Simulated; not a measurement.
System: ZnF₂, space group Pnma (No. 62) (cell built by us, not taken from a database).

Structure:
```yaml
crystal:
  lattice:
    - [10.08284, 0.00000, 0.00000]
    - [0.00000, 3.17234, 0.00000]
    - [0.00000, 0.00000, 4.97527]
  atoms:
    - { symbol: Zn, position: [0.63586, 0.25000, 0.04781] }
    - { symbol: Zn, position: [0.86414, 0.75000, 0.54781] }
    - { symbol: Zn, position: [0.13586, 0.25000, 0.45219] }
    - { symbol: Zn, position: [0.36414, 0.75000, 0.95219] }
    - { symbol: F, position: [0.77130, 0.25000, 0.35281] }
    - { symbol: F, position: [0.72870, 0.75000, 0.85281] }
    - { symbol: F, position: [0.27130, 0.25000, 0.14719] }
    - { symbol: F, position: [0.22870, 0.75000, 0.64719] }
    - { symbol: F, position: [0.46910, 0.25000, 0.79310] }
    - { symbol: F, position: [0.03090, 0.75000, 0.29310] }
    - { symbol: F, position: [0.96910, 0.25000, 0.70690] }
    - { symbol: F, position: [0.53090, 0.75000, 0.20690] }
```

How it was computed, with an electronic-structure code: harmonic phonon frequencies at the irreducible points of a q mesh with atoms at rest in the given cell, q in fractions of the reciprocal cell vectors, no long-range term at q = 0, imaginary frequencies are negative, the first points where there are many; plane waves with PAW datasets. Level: PBE, no spin polarisation.

wave cutoff 420 eV; k mesh 4×8×6; occupations fixed; pressure 0 GPa; phonon method linear response; q mesh 1×2×2.

Describe the result: the phonon frequencies at several wave vectors (in fractions of the reciprocal vectors of the given cell).

No frequency is imaginary, so the structure is stable to these displacements at the wave vectors computed. The highest mode among the wave vectors computed lies at 478.8 cm⁻¹, at (0 0 0) (at the zone centre itself the field of polar modes is left out).

| at | frequency (cm⁻¹) |
| --- | --- |
| (0 0 0) | 0.0 |
| (0 0 0) | 0.0 |
| (0 0 0) | 0.0 |
| (0 0 0) | 26.4 |
| (0 0 0) | 73.3 |
| (0 0 0) | 88.6 |
| (0 0 0) | 111.8 |
| (0 0 0) | 118.9 |
| (0 0 0) | 119.3 |
| (0 0 0) | 134.2 |
| (0 0 0) | 138.0 |
| (0 0 0) | 154.7 |
| (0 0 0) | 175.3 |
| (0 0 0) | 188.4 |
| (0 0 0) | 197.0 |
| (0 0 0) | 201.3 |
| (0 0 0) | 204.7 |
| (0 0 0) | 211.5 |
| (0 0 0) | 218.0 |
| (0 0 0) | 221.0 |
| (0 0 0) | 266.3 |
| (0 0 0) | 268.4 |
| (0 0 0) | 269.5 |
| (0 0 0) | 273.0 |
| (0 0 0) | 289.6 |
| (0 0 0) | 293.2 |
| (0 0 0) | 310.4 |
| (0 0 0) | 315.0 |
| (0 0 0) | 318.9 |
| (0 0 0) | 330.2 |
| (0 0 0) | 337.3 |
| (0 0 0) | 353.9 |
| (0 0 0) | 374.3 |
| (0 0 0) | 412.2 |
| (0 0 0) | 455.5 |
| (0 0 0) | 478.8 |
| (0 0 −0.5) | 56.6 |
| (0 0 −0.5) | 56.6 |
| (0 0 −0.5) | 58.0 |
| (0 0 −0.5) | 58.0 |
| (0 0 −0.5) | 86.8 |
| (0 0 −0.5) | 86.8 |
| (0 0 −0.5) | 106.8 |
| (0 0 −0.5) | 106.8 |
| (0 0 −0.5) | 124.4 |
| (0 0 −0.5) | 124.4 |
| (0 0 −0.5) | 153.4 |
| (0 0 −0.5) | 153.4 |
| (0 0 −0.5) | 190.8 |
| (0 0 −0.5) | 190.8 |
| (0 0 −0.5) | 201.1 |
| (0 0 −0.5) | 201.1 |
| (0 0 −0.5) | 204.8 |
| (0 0 −0.5) | 204.8 |
| (0 0 −0.5) | 215.9 |
| (0 0 −0.5) | 215.9 |
| (0 0 −0.5) | 268.8 |
| (0 0 −0.5) | 268.8 |
| (0 0 −0.5) | 281.0 |
| (0 0 −0.5) | 281.0 |
(the first 60 of 108 rows)

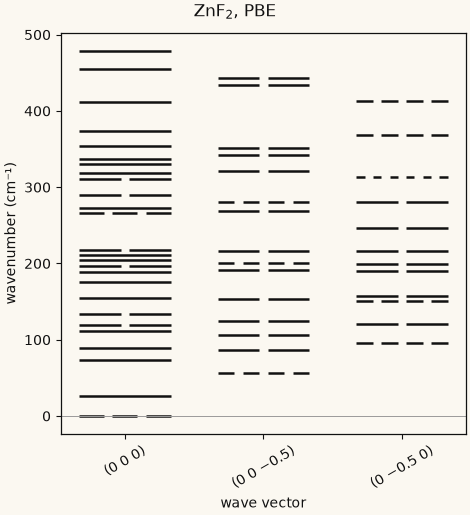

Imaginary frequencies are drawn as negative.

The PBE phonon run behind this needed 6.5 min of wall time on 4 threads of AMD EPYC 9R45 (Zen 5), with a peak memory of 4 GiB. Command: `dft run input.yaml --threads 4 --pin off --max-ram 8192MiB --backend cpu --events-out ev --progress --plain --runs-dir out`. The host was shared, so the time is rough. The program was a development build.
